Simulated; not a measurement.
Run report: CdI2, single-point calculation

System: CdI2 (3 atoms in the cell).
Method: DFT, PBE, plane waves, PAW, no spin polarisation.

The structure was built on a prototype by a generator. The geometry comes from this level: r2scan-rvv10. It belongs to a series of runs on one base structure; here: kpoints.mp_grid.grid = [2, 2, 2].

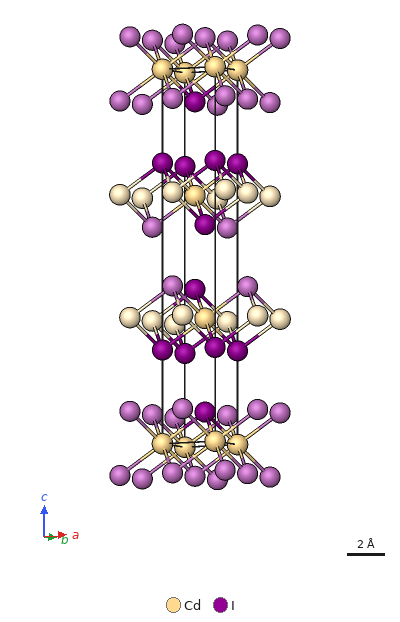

*The structure (ball-and-stick view of the cell 3 times as large as that of the calculation, set on its symmetry axes, seen at an oblique angle; neighbours outside the cell are drawn fainter). An atom can appear more than once, as a periodic image.*

**Input file**
```yaml
crystal:
  lattice:
    - [2.1252724251, 1.2270266067, 6.89296625]
    - [-2.1252724251, 1.2270266067, 6.89296625]
    - [0.0, -2.4540532135, 6.89296625]
  atoms:
    - { symbol: Cd, position: [0.0, 0.0, 0.0] }
    - { symbol: I, position: [0.2503362988, 0.2503362988, 0.2503362988] }
    - { symbol: I, position: [0.7496637012, 0.7496637012, 0.7496637012] }
kpoints:
  mp_grid: { grid: [2, 2, 2] }
hamiltonian:
  xc: pbe
scf:
  occupations: { method: fixed }
  n_extra_bands: 4
output:
  forces: true
  stress: true
  eigenvalues: true
```

Run on 4 threads of Arm Neoverse V1, 112 GiB of memory available, shared host.

Launch command:
```bash
dft run input.yaml --threads 4 --pin off --max-ram 3686MiB --backend cpu --events-out ev --progress --plain --runs-dir out
```

**What the program printed**
```
basis.fft_grid_basis auto: the FFT boxes are laid along the combinations [[1, 0, -1], [0, 1, -1], [0, 0, 1]] of the cell's own vectors, 4.251, 4.251 and 7.317 Å long. The dense box has 30×30×50 points. Along the cell's own vectors, as sized, it would have 50×50×50, 2.78 times as many. Of the 12 symmetry operations that the crystal satisfies within crystal.symmetry.tolerance (time reversal apart; of a slab, those that keep its plane) the dense box along the cell's own vectors carries 12, and the one as laid loses 8 of those. basis.fft_grid_basis: typed keeps the cell's own vectors: state it where this run's energies or levels are differenced outside the engine with another run's, or held beside a run that keeps those vectors.
scf.n_extra_bands = 4 over 27 filled bands (N_el = 54.0): the run solves 31 bands
Engine: dft, aarch64-unknown-linux-gnu
Pseudopotentials: kind: paw
Pseudopotential: Cd, paw, valence charge 20, recommended cutoff 420 eV (normal), Cd.paw
Pseudopotential: I, paw, valence charge 17, recommended cutoff 420 eV (normal), I.paw
Functional definition: PBE
  parameter kappa = 0.804
  parameter beta = 0.06672455060314922
  exchange = pbe_x(kappa = kappa, mu = beta*pi^2/3)
  correlation = pbe_c(beta = beta)
Crystal: 3 atoms, lattice volume = 107.851 Å³
Basis set: ecut = 420 eV, 2123 PW (Γ), FFT grids on a1−a3, a2−a3, a3, exchange–correlation on 60×60×100 points (8 copies of the dense FFT grid, shifted against one another)
Bands: 31, of which v1, the nominal top of the filled ones, is band 27 counted from 1 (26 counted from 0)
Symmetry: 12 space group operations
Space group: R-3m (ITA 166), of the structure as read, at distance tolerance 4.8e-5 Å
k-points: 4 of 8
Non-local potential: Cd, projectors of the file, l = 0: 3, l = 1: 2, l = 2: 2, l = 3: 1
Non-local potential: I, projectors of the file, l = 0: 2, l = 1: 2, l = 2: 2, l = 3: 2
PAW form: soft (Blöchl's): semilocal exchange-correlation on the pseudo side does not see the compensation charge
PAW one-centre angular grid: Cd, 590 points (default); XC on 64 Gauss nodes
PAW one-centre angular grid: I, 590 points (default); XC on 64 Gauss nodes
Initial density: superposition of atomic densities (neutral atoms: chi_scale 0, normalization atom), corrected by the library's trained network
Initial wavefunctions: pseudopotential atomic-orbital guess
Functional: x = pbe(κ = 0.804, μ = 0.2195149727645171), c = pbe(β = 0.06672455060314922)
SCF iter   1: F=—  HF=-23281.080795 eV  |F-HF|=—  |Δ(HF+E_count)|=         —  Δρ=4.95e-3  dr2=5.27e-2  ethr=1.77e-3  ⟨swp⟩=5.2  Hψ=433  notcnv=0  defer=8
preconditioner: auto → Resta (q_TF=auto, 2.431 Å⁻¹)  ε∞=4.1  [insulator: Δε(μ)=2.093 eV  Ē_g=10.421 eV  n_scr=28 (ndim 8)  ℏωp=18.2 eV  f_vac=0.136  ε∞_Penn≈4.1]
SCF iter   2: F=—  HF=-23281.072036 eV  |F-HF|=—  |Δ(HF+E_count)|=   8.76e-3  Δρ=2.71e-3  dr2=1.46e-2  ethr=9.76e-5  ⟨swp⟩=2.5  Hψ=193  notcnv=0  defer=8
SCF iter   3: F=—  HF=-23281.070974 eV  |F-HF|=—  |Δ(HF+E_count)|=   1.06e-3  Δρ=7.90e-4  dr2=1.17e-3  ethr=2.70e-5  ⟨swp⟩=2.0  Hψ=182  notcnv=0  defer=8
SCF iter   4: F=—  HF=-23281.071685 eV  |F-HF|=—  |Δ(HF+E_count)|=   7.11e-4  Δρ=2.50e-4  dr2=1.19e-4  ethr=2.16e-6  ⟨swp⟩=2.0  Hψ=184  notcnv=0  defer=8
SCF iter   5: F=—  HF=-23281.071855 eV  |F-HF|=—  |Δ(HF+E_count)|=   1.70e-4  Δρ=1.19e-4  dr2=1.34e-5  ethr=2.20e-7  ⟨swp⟩=2.0  Hψ=184  notcnv=0  defer=8
SCF iter   6: F=—  HF=-23281.071883 eV  |F-HF|=—  |Δ(HF+E_count)|=   2.76e-5  Δρ=2.88e-5  dr2=1.10e-6  ethr=2.48e-8  ⟨swp⟩=2.0  Hψ=224  notcnv=0  defer=8
SCF iter   7: F=—  HF=-23281.071885 eV  |F-HF|=—  |Δ(HF+E_count)|=   2.36e-6  Δρ=1.07e-5  dr2=1.64e-7  ethr=2.03e-9  ⟨swp⟩=2.0  Hψ=228  notcnv=0  defer=8
SCF iter   8: F=-23281.071886 eV  HF=-23281.071886 eV  |F-HF|=1.22e-8  |Δ(HF+E_count)|=   3.27e-7  Δρ=3.93e-6  dr2=1.74e-8  ethr=1.85e-10  ⟨swp⟩=9.5  Hψ=587  notcnv=0
SCF 1 converged in 8 iterations: F = -23281.071886 eV  dr2 = 1.74e-8
  greatest PAW one-centre occupation: 1.000 electrons in one spin orbital (limit 2), on the Cd atom at site 0 (counted from 0), in its partial waves of l = 0
SCF converged after 8 iterations
Free energy (F): -23281.071886 eV
Harris-Foulkes:  -23281.071886 eV  (|F-HF|=1.22e-8)
Internal energy: -23281.071886 eV  (E = F + TS)
E sigma→0 (E₀):  -23281.071886 eV
Fermi energy:    6.249474 eV
--- Per-component energies (eV) ---
  E_band       = -1254.947815
  E_kinetic    = 884.756189
  E_local      = -8425.941700  (includes V_loc(G=0)·N_el)
  E_nonlocal   = -145.807583
  E_hartree    = 4143.789588
  E_xc         = -432.549505
  E_vxc        = -478.391391  (∫ρ·V_xc dr)
  E_paw        = -13718.150061  (= ΣΔE_a)
  E_vpaw       = -1377.141259  (= ΣTr[D̂ρ^β])
  E_aug_tail   = 0.000058  (compensation charges beyond the density's cutoff)
  E_ewald      = -5587.168871
  E_smearing   = -0.000000  (= −TS)
  E_closure    = 0.000000  (closes the sum)
  Σ components = -23281.071886   (vs F -23281.071886, Δ=0.00e0)
--- Forces (eV/Å), atoms counted from 1 ---
  atom   1  Cd    -0.00000000    -0.00000000     0.00000000
  atom   2  I      0.00000000     0.00000000    -0.05653017
  atom   3  I      0.00000000    -0.00000000     0.05653017
  max |Σ_I F_I| component: 2.89e-18 eV/Å
--- Stress (GPa, compression-positive) ---
        6.069050       0.000000       0.000000
        0.000000       6.069050       0.000000
        0.000000       0.000000       1.467086
  P = ⅓ Tr σ = 4.5351 GPa (45.351 kbar)
--- Band table (eV) ---
  k-point 0: bands = ["-95.4199", "-56.5043", "-56.4869", "-56.4869", "-37.3735", "-37.3733", "-37.3665", "-37.3665", "-37.3660", "-37.3660", "-37.3467", "-37.3467", "-37.3467", "-37.3467", "-5.8063", "-5.0949", "-1.5138", "-1.5138", "-1.4235", "-1.3335", "-1.3335", "2.4893", "5.9699", "5.9699", "6.1017", "6.1108", "6.1108", "8.6505", "10.6317", "12.3275", "12.3275"]
  k-point 1: bands = ["-95.4199", "-56.5043", "-56.4872", "-56.4870", "-37.3731", "-37.3731", "-37.3664", "-37.3663", "-37.3663", "-37.3662", "-37.3466", "-37.3466", "-37.3461", "-37.3461", "-5.1802", "-5.0571", "-1.4864", "-1.4182", "-1.3352", "-1.2633", "-1.1585", "2.4570", "3.3870", "4.5090", "4.9402", "5.2518", "5.8189", "8.9651", "11.3565", "12.9553", "13.2431"]
  k-point 2: bands = ["-95.4199", "-56.5043", "-56.4872", "-56.4870", "-37.3731", "-37.3731", "-37.3665", "-37.3665", "-37.3662", "-37.3660", "-37.3467", "-37.3466", "-37.3461", "-37.3461", "-5.1205", "-5.1167", "-1.4849", "-1.4187", "-1.3272", "-1.2633", "-1.1372", "2.2226", "3.1115", "4.7411", "4.8589", "6.1317", "6.1583", "8.2652", "10.9008", "12.0724", "12.6963"]
  k-point 3: bands = ["-95.4199", "-56.5043", "-56.4869", "-56.4869", "-37.3734", "-37.3734", "-37.3663", "-37.3663", "-37.3662", "-37.3662", "-37.3467", "-37.3467", "-37.3467", "-37.3467", "-5.6369", "-5.3139", "-1.5130", "-1.5130", "-1.4126", "-1.3335", "-1.3335", "3.2091", "4.6712", "5.8277", "5.8277", "6.2495", "6.2495", "9.8102", "10.7680", "12.4984", "12.4984"]
```

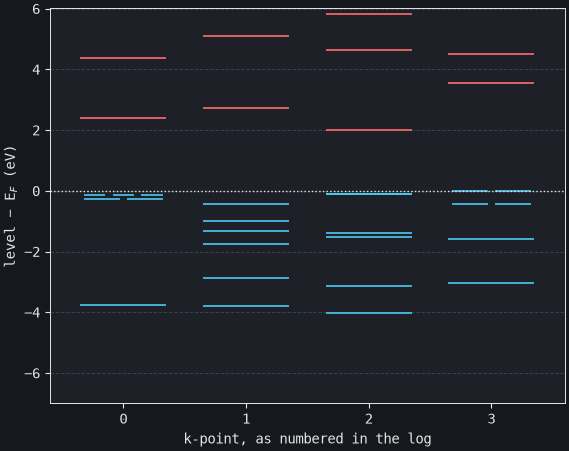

*Kohn–Sham levels near the Fermi level (dotted) at the few k-points that the log prints; levels within 0.02 eV of each other stand side by side.*

Among these points the highest filled and lowest empty levels are 2.02 eV apart, which is the gap on the mesh.

**Key numbers**

- outcome: converged
- space group (tolerance 0.01 Å): R-3m (166)
- electrons treated: 54
- free energy: −23281.0719 eV
- Fermi energy: 6.249 eV
- gap on the k-point mesh: 2.02 eV
- pressure: 4.54 GPa
- largest force (length of the vector): 0.057 eV/Å
- wall time: 0.58 s (CPU time 1.6 s)
- peak memory: 0.34 GiB

Settings chosen away from the usual ones: kpoints.mp_grid.grid = [2, 2, 2]. So coarse a mesh can miss the band edges, so the true gap of this method can be much smaller, or zero. The k-point mesh is coarse for a cell of this size, so the results may not be converged.
